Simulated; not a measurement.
**AgSnF6: a changed input and its effect**

System: AgSnF6 (8 atoms in the cell).
Method of run A: DFT, r2SCAN, dispersion d3bj, plane waves, PAW, no spin polarisation.

The structure is a generated one, with these elements put on the sites of a known structure type; it need not be a known phase. Text and figures count atoms from 1; the logs count them from 0 in places.

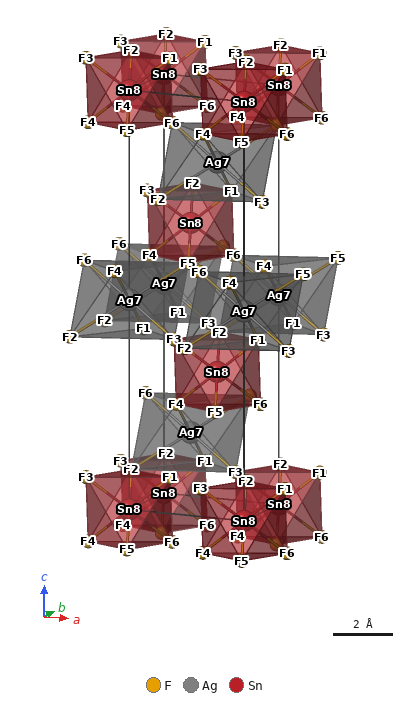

Figure 1. The structure as given in the input (polyhedral view of the cell 3 times as large as that of the calculation, set on its symmetry axes, seen slightly off an axis; polyhedra are completed across the faces of the cell; atoms are numbered from 1 in the order of the input).

### The input, run A
```yaml
crystal:
  lattice:
    - [5.34394, 0.0, 0.0]
    - [-2.67197, 4.627991, 0.0]
    - [0.0, -3.085324, 4.799923]
  atoms:
    - { symbol: F, position: [0.421, 0.23, 0.249] }
    - { symbol: F, position: [0.019, 0.44, 0.249] }
    - { symbol: F, position: [0.809, 0.828, 0.249] }
    - { symbol: F, position: [0.579, 0.77, 0.751] }
    - { symbol: F, position: [0.981, 0.56, 0.751] }
    - { symbol: F, position: [0.191, 0.172, 0.751] }
    - { symbol: Ag, position: [0.5, 0.0, 0.5] }
    - { symbol: Sn, position: [0.0, 0.0, 0.0] }
  symmetry: { tolerance: 0.0003 }
kpoints:
  mp_grid: { grid: [5, 5, 5], shift: [0, 0, 0] }
magnetization:
  spin_polarized: false
scf:
  occupations: { method: cold, width: 0.2693 }
hamiltonian:
  pseudopotentials: { kind: paw }
  xc: r2scan
  dispersion: d3bj
basis:
  ecutwfc: 500
output:
  forces: true
  stress: true
  eigenvalues: true
```

Command:
```bash
dft run input.yaml --threads 1 --pin off --max-ram 2560MiB --backend cpu --events-out ev --progress --plain --runs-dir out
```

Hardware: 1 thread of Intel Xeon (Granite Rapids), 192 GiB of memory available, shared host.

### Output, shortened to warnings, some set-up lines, iterations and results (run A)
```
Warning: crystal.lattice misses the space group found at crystal.symmetry.tolerance 3.0e-4 in a digit that the deck types, which is why this is a warning: making the lattice exact moves one of its numbers by a whole unit of that number's last typed decimal, or more. The operation that it misses by the most changes a squared length by the fraction 1.70e-6. The run uses the lattice that is a …
Warning: the engine holds no damping parameters fitted to this dispersion correction and functional, so the run takes those fitted to r2scan beside the three-body term, which d3bj leaves out (hamiltonian.dispersion, under Limitations)
Basis set: ecut = 500 eV, 2975 PW (Γ), exchange–correlation on 160×160×180 points (64 copies of the dense FFT grid, shifted against one another)
Symmetry: 6 space group operations
k-points: 23 of 125
Initial density: superposition of atomic densities (neutral atoms: chi_scale 0, normalization atom), corrected by the library's trained network
[...]
SCF iter   1: F=—  HF=-18499.954640 eV  |F-HF|=—  |Δ(HF+E_count)|=         —  Δρ=1.25e-2  dr2=1.87e-1  dr2_τ=1.98e-1  ethr=1.77e-3  ⟨swp⟩=6.1  Hψ=4186  notcnv=0
SCF iter   2: F=—  HF=-18500.003758 eV  |F-HF|=—  |Δ(HF+E_count)|=   4.91e-2  S|Δr|=    0.00e0  Δρ=8.28e-3  dr2=5.99e-2  dr2_τ=5.47e-3  ethr=2.49e-4  ⟨swp⟩=2.0  Hψ=2087  …
SCF iter   3: F=—  HF=-18500.000954 eV  |F-HF|=—  |Δ(HF+E_count)|=   2.80e-3  S|Δr|=    0.00e0  Δρ=5.12e-3  dr2=3.81e-2  dr2_τ=7.87e-4  ethr=7.99e-5  ⟨swp⟩=2.0  Hψ=1512  …
SCF iter   4: F=—  HF=-18499.999104 eV  |F-HF|=—  |Δ(HF+E_count)|=   1.85e-3  S|Δr|=    0.00e0  Δρ=4.17e-3  dr2=2.81e-2  dr2_τ=4.46e-4  ethr=5.08e-5  ⟨swp⟩=1.0  Hψ=1006  …
SCF iter   5: F=—  HF=-18499.995844 eV  |F-HF|=—  |Δ(HF+E_count)|=   3.26e-3  S|Δr|=    0.00e0  Δρ=2.16e-3  dr2=9.04e-3  dr2_τ=1.74e-4  ethr=3.74e-5  ⟨swp⟩=1.0  Hψ=1006  …
SCF iter   6: F=—  HF=-18499.994183 eV  |F-HF|=—  |Δ(HF+E_count)|=   1.66e-3  S|Δr|=    0.00e0  Δρ=7.33e-4  dr2=7.27e-4  dr2_τ=2.31e-5  ethr=1.21e-5  ⟨swp⟩=1.0  Hψ=1006  …
SCF iter   7: F=—  HF=-18499.994153 eV  |F-HF|=—  |Δ(HF+E_count)|=   2.99e-5  S|Δr|=    0.00e0  Δρ=6.56e-5  dr2=2.42e-6  dr2_τ=3.78e-7  ethr=9.70e-7  ⟨swp⟩=2.2  Hψ=1439  …
SCF iter   8: F=—  HF=-18499.994265 eV  |F-HF|=—  |Δ(HF+E_count)|=   1.12e-4  S|Δr|=    0.00e0  Δρ=1.27e-5  dr2=8.50e-8  dr2_τ=1.78e-8  ethr=1.33e-10  ⟨swp⟩=9.0  Hψ=5906  …
SCF iter   9: F=-18499.994265 eV  HF=-18499.994265 eV  |F-HF|=4.74e-9  |Δ(HF+E_count)|=   9.41e-8  S|Δr|=    0.00e0  Δρ=3.79e-6  dr2=1.26e-8  dr2_τ=1.41e-9  ethr=1.13e-10  …
SCF 1 converged in 9 iterations: F = -18499.994265 eV  dr2 = 1.26e-8
SCF converged after 9 iterations
Stability not checked: this state was not tested for a lower state beside it, because cold or Methfessel-Paxton smearing, or corrected tetrahedra, fill the levels in a way that the test cannot read (fill_not_monotonic; see scf.lower_state_search)
Free energy (F): -18499.994265 eV
Harris-Foulkes:  -18499.994265 eV  (|F-HF|=4.74e-9)
Internal energy: -18499.912985 eV  (E = F + TS)
E sigma→0 (E₀):  -18499.967172 eV
Entropy (-TS):   -0.081280 eV (-10.160 meV/atom)
Fermi energy:    2.151101 eV
--- Per-component energies (eV) ---
  E_band       = -902.695779
  E_kinetic    = 1945.197336
  E_local      = -7732.262177  (includes V_loc(G=0)·N_el)
  E_nonlocal   = 491.576223
  E_hartree    = 3294.403818
  E_xc         = -1015.364017
  E_vxc        = -1046.897798  (∫ρ·V_xc dr)
  E_paw        = -9311.460709  (= ΣΔE_a)
  E_vpaw       = -1225.272805  (= ΣTr[D̂ρ^β])
  E_aug_tail   = 0.005790  (compensation charges beyond the density's cutoff)
  E_vtau       = 76.144512  (kinetic-family band-sum trace: ∫τ·v_τ [+ j·A + Jᵃ·Aᵃ] dr)
  E_ewald      = -6171.613743
  E_disp       = -0.433167  (pairwise vdW)
  E_core_change = 0.037660  (= ΣΔE_core)
  E_smearing   = -0.081280  (= −TS)
  E_closure    = 0.000000  (closes the sum)
  Σ components = -18499.994265   (vs F -18499.994265, Δ=0.00e0)
--- Forces (eV/Å), atoms counted from 1 ---
  atom   1  F     -0.61446819    -0.91610500    -0.58843280
  atom   2  F      1.10060412    -0.07409287    -0.58843309
  atom   3  F     -0.48613593     0.99019725    -0.58843346
  atom   4  F      0.61446819     0.91610500     0.58843280
  atom   5  F     -1.10060412     0.07409287     0.58843309
  atom   6  F      0.48613593    -0.99019725     0.58843346
  atom   7  Ag     0.00000000    -0.00000000     0.00000000
  atom   8  Sn    -0.00000000     0.00000000     0.00000000
  max |Σ_I F_I| component: 2.22e-16 eV/Å
--- Stress (GPa, compression-positive) ---
      -11.903860      -0.000002       0.000000
        0.000002     -11.903860       0.000001
       -0.000000       0.000001      -9.166547
  P = ⅓ Tr σ = -10.9914 GPa (-109.914 kbar)
```

The input of run B differs as follows (lines with − go, lines with + come):
```diff
+  mixing: { algorithm: msr1, beta: 0.5, ndim: 8 }
+  algorithm: density_mixing
-  dispersion: d3bj
```

How does run B compare with run A?

The total energies belong to different models, so their difference says nothing on which is more stable or more accurate. The pressure goes from −10.99 to −10.40 GPa. The dispersion correction adds attraction between all atoms, which pulls the cell inwards and lowers the pressure. The number of SCF iterations is the same.

### Output, shortened to warnings, some set-up lines, iterations and results (run B)
```
Warning: crystal.lattice misses the space group found at crystal.symmetry.tolerance 3.0e-4 in a digit that the deck types, which is why this is a warning: making the lattice exact moves one of its numbers by a whole unit of that number's last typed decimal, or more. The operation that it misses by the most changes a squared length by the fraction 1.70e-6. The run uses the lattice that is a …
Basis set: ecut = 500 eV, 2975 PW (Γ), exchange–correlation on 160×160×180 points (64 copies of the dense FFT grid, shifted against one another)
Symmetry: 6 space group operations
k-points: 23 of 125
Initial density: superposition of atomic densities (neutral atoms: chi_scale 0, normalization atom), corrected by the library's trained network
[...]
SCF iter   1: F=—  HF=-18499.521473 eV  |F-HF|=—  |Δ(HF+E_count)|=         —  Δρ=1.25e-2  dr2=1.87e-1  dr2_τ=1.98e-1  ethr=1.77e-3  ⟨swp⟩=6.1  Hψ=4186  notcnv=0
SCF iter   2: F=—  HF=-18499.567901 eV  |F-HF|=—  |Δ(HF+E_count)|=   4.64e-2  S|Δr|=    0.00e0  Δρ=7.00e-3  dr2=6.33e-2  dr2_τ=2.81e-3  ethr=2.49e-4  ⟨swp⟩=3.0  Hψ=2110  …
SCF iter   3: F=—  HF=-18499.567076 eV  |F-HF|=—  |Δ(HF+E_count)|=   8.25e-4  S|Δr|=    0.00e0  Δρ=5.03e-3  dr2=3.79e-2  dr2_τ=7.68e-4  ethr=8.43e-5  ⟨swp⟩=1.0  Hψ=1005  …
SCF iter   4: F=—  HF=-18499.565815 eV  |F-HF|=—  |Δ(HF+E_count)|=   1.26e-3  S|Δr|=    0.00e0  Δρ=4.17e-3  dr2=2.77e-2  dr2_τ=4.93e-4  ethr=5.06e-5  ⟨swp⟩=1.0  Hψ=1005  …
SCF iter   5: F=—  HF=-18499.562272 eV  |F-HF|=—  |Δ(HF+E_count)|=   3.54e-3  S|Δr|=    0.00e0  Δρ=2.05e-3  dr2=8.23e-3  dr2_τ=1.85e-4  ethr=3.70e-5  ⟨swp⟩=1.0  Hψ=1005  …
SCF iter   6: F=—  HF=-18499.560995 eV  |F-HF|=—  |Δ(HF+E_count)|=   1.28e-3  S|Δr|=    0.00e0  Δρ=7.81e-4  dr2=6.83e-4  dr2_τ=3.34e-5  ethr=1.10e-5  ⟨swp⟩=1.0  Hψ=1005  …
SCF iter   7: F=—  HF=-18499.560977 eV  |F-HF|=—  |Δ(HF+E_count)|=   1.72e-5  S|Δr|=    0.00e0  Δρ=8.32e-5  dr2=5.87e-6  dr2_τ=6.93e-7  ethr=9.11e-7  ⟨swp⟩=2.0  Hψ=1835  …
SCF iter   8: F=—  HF=-18499.561097 eV  |F-HF|=—  |Δ(HF+E_count)|=   1.20e-4  S|Δr|=    0.00e0  Δρ=1.38e-5  dr2=1.34e-7  dr2_τ=1.60e-8  ethr=7.83e-9  ⟨swp⟩=2.0  Hψ=1630  …
SCF iter   9: F=-18499.561097 eV  HF=-18499.561097 eV  |F-HF|=2.36e-9  |Δ(HF+E_count)|=   7.34e-8  S|Δr|=    0.00e0  Δρ=4.33e-6  dr2=1.37e-8  dr2_τ=1.43e-9  ethr=1.33e-10  …
SCF 1 converged in 9 iterations: F = -18499.561097 eV  dr2 = 1.37e-8
SCF converged after 9 iterations
Stability not checked: this state was not tested for a lower state beside it, because cold or Methfessel-Paxton smearing, or corrected tetrahedra, fill the levels in a way that the test cannot read (fill_not_monotonic; see scf.lower_state_search)
Free energy (F): -18499.561097 eV
Harris-Foulkes:  -18499.561097 eV  (|F-HF|=2.36e-9)
Internal energy: -18499.479819 eV  (E = F + TS)
E sigma→0 (E₀):  -18499.534004 eV
Entropy (-TS):   -0.081279 eV (-10.160 meV/atom)
Fermi energy:    2.151111 eV
--- Per-component energies (eV) ---
  E_band       = -902.700071
  E_kinetic    = 1945.195646
  E_local      = -7732.262669  (includes V_loc(G=0)·N_el)
  E_nonlocal   = 491.576462
  E_hartree    = 3294.405837
  E_xc         = -1015.363848
  E_vxc        = -1046.897498  (∫ρ·V_xc dr)
  E_paw        = -9311.460954  (= ΣΔE_a)
  E_vpaw       = -1225.273389  (= ΣTr[D̂ρ^β])
  E_aug_tail   = 0.005790  (compensation charges beyond the density's cutoff)
  E_vtau       = 76.144475  (kinetic-family band-sum trace: ∫τ·v_τ [+ j·A + Jᵃ·Aᵃ] dr)
  E_ewald      = -6171.613743
  E_core_change = 0.037660  (= ΣΔE_core)
  E_smearing   = -0.081279  (= −TS)
  E_closure    = 0.000000  (closes the sum)
  Σ components = -18499.561097   (vs F -18499.561097, Δ=0.00e0)
--- Forces (eV/Å), atoms counted from 1 ---
  atom   1  F     -0.61472053    -0.91610220    -0.58828073
  atom   2  F      1.10072787    -0.07431280    -0.58828102
  atom   3  F     -0.48600733     0.99041439    -0.58828139
  atom   4  F      0.61472053     0.91610220     0.58828073
  atom   5  F     -1.10072787     0.07431280     0.58828102
  atom   6  F      0.48600733    -0.99041439     0.58828139
  atom   7  Ag     0.00000000     0.00000000     0.00000000
  atom   8  Sn    -0.00000000    -0.00000000     0.00000000
  max |Σ_I F_I| component: 2.78e-16 eV/Å
--- Stress (GPa, compression-positive) ---
      -11.308210       0.000000      -0.000000
       -0.000000     -11.308210       0.000001
        0.000000       0.000001      -8.577658
  P = ⅓ Tr σ = -10.3980 GPa (-103.980 kbar)
```

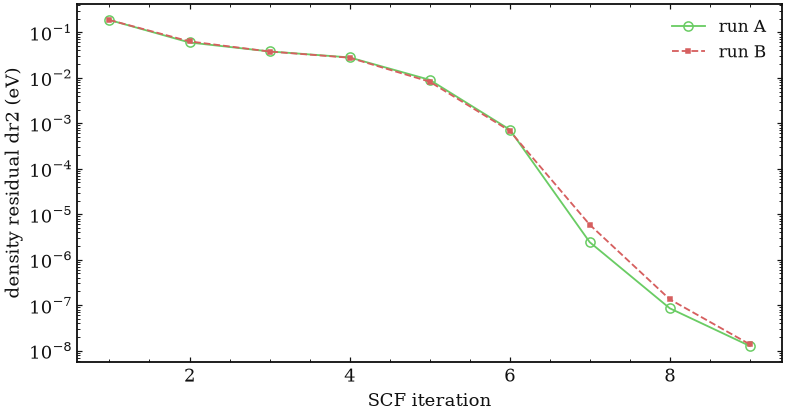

Figure 2. Convergence of the two runs: density residual dr2 against the SCF iteration. Run A takes 9 iterations in all, and run B takes 9.

### The two runs side by side

```csv
quantity,run A,run B
outcome,converged,converged
free energy per atom (eV),−2312.4993,−2312.4451
"energy per atom, smearing taken to zero (eV)",−2312.4959,−2312.4418
pressure (GPa),−10.99,−10.40
largest force (eV/Å),1.250,1.250
SCF iterations,9,9
irreducible k-points,23,23
plane waves at Γ,2975,2975
wall time (shared host),11 s,9.6 s
```

For both runs: The cell holds an odd number of electrons but the run has no spin polarisation. For run A: Warnings: the structure was made exactly symmetric; the dispersion correction has no parameters fitted for this combination and takes those fitted for r2SCAN with other terms. The cell is under a tension of 11.0 GPa at this level, so it is not at its volume of zero pressure. For run B: Warnings: the structure was made exactly symmetric. The cell is under a tension of 10.4 GPa at this level, so it is not at its volume of zero pressure.
